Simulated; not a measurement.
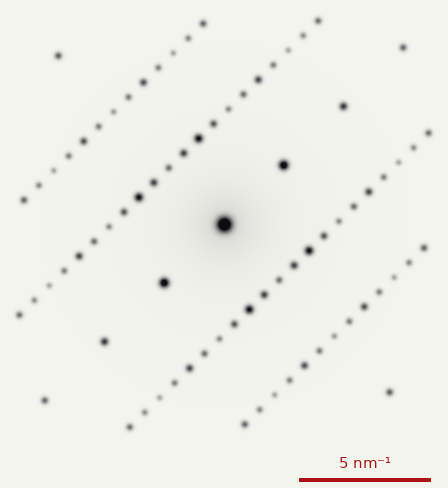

The pattern is a kinematic simulation for 200 kV electrons (no multiple scattering; isotropic B = 0.5 Å²).

It belongs to Na, space group P6_3/mmc (No. 194), a = 3.83 Å, c = 12.45 Å (hexagonal axes). Structure: the input geometry of an electronic-structure calculation (not necessarily at equilibrium); the starting structure was generated, so it need not be a known form of this composition.

> Which low-index zone axis gives this pattern?

The spots form a rectangular net whose two shortest vectors correspond to d = 12.45 Å and 3.32 Å, 90.0° apart. They index as 0 0 1 (itself extinct) and 0 1 0, so the zone axis is ±[100] (or an equivalent direction of <100>).

Cost: the run behind this (4 atoms in its input) took 1.6 s (wall time) on 2 threads (processor not recorded). The program was a development build.
